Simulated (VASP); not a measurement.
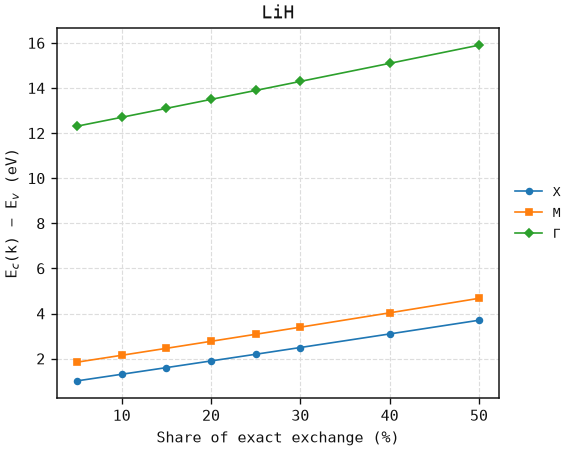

Lowest conduction level at each named k point, counted from the valence-band top at R.

System: CsCl-type LiH, space group Pm-3m (No. 221), 2 atoms in the cell; cubic a = 2.507 Å. The share of exact exchange is varied in an unscreened hybrid of PBE base. Method: VASP PAW PBE potentials, release 64 (Li_sv, H), no spin polarisation, no spin-orbit coupling, 6×6×6 k mesh, 520 eV cutoff, Fermi-Dirac smearing of 0.05 eV (VASP 6.6.1).

Question: How does each level move from 5 % to 50 %?

Answer: X rises by 2.69 eV, M rises by 2.83 eV and Γ rises by 3.59 eV.

Question: Which of these conduction levels is lowest, and does that change?

Answer: The lowest is the one at X, over the whole range, so among these points the gap stays indirect.

Question: How fast do the levels move with the share?

Answer: Straight lines have slopes of +0.60 at X, +0.63 at M and +0.80 at Γ (eV for each 10 % of exact exchange).

The values:
| exact exchange | X (eV) | M (eV) | Γ (eV) |
| --- | --- | --- | --- |
| 5 % | 1.01 | 1.84 | 12.31 |
| 10 % | 1.31 | 2.15 | 12.70 |
| 15 % | 1.60 | 2.46 | 13.10 |
| 20 % | 1.90 | 2.77 | 13.50 |
| 25 % | 2.19 | 3.08 | 13.90 |
| 30 % | 2.49 | 3.39 | 14.30 |
| 40 % | 3.09 | 4.03 | 15.10 |
| 50 % | 3.70 | 4.67 | 15.90 |

The PAW data sets were made with another functional. The k mesh is thin for exact exchange. The usual form of LiH is rocksalt. So large a share of exact exchange usually overstates gaps.

Time and hardware: 8 timed runs behind this (inputs of 2 atoms) took 12 to 15 s of wall time each (median 14 s), on one MPI rank of Intel Xeon 6975P-C (Granite Rapids). Launch command: `mpirun -np 1 vasp_std > vasp.out`. The hosts were shared with other jobs.
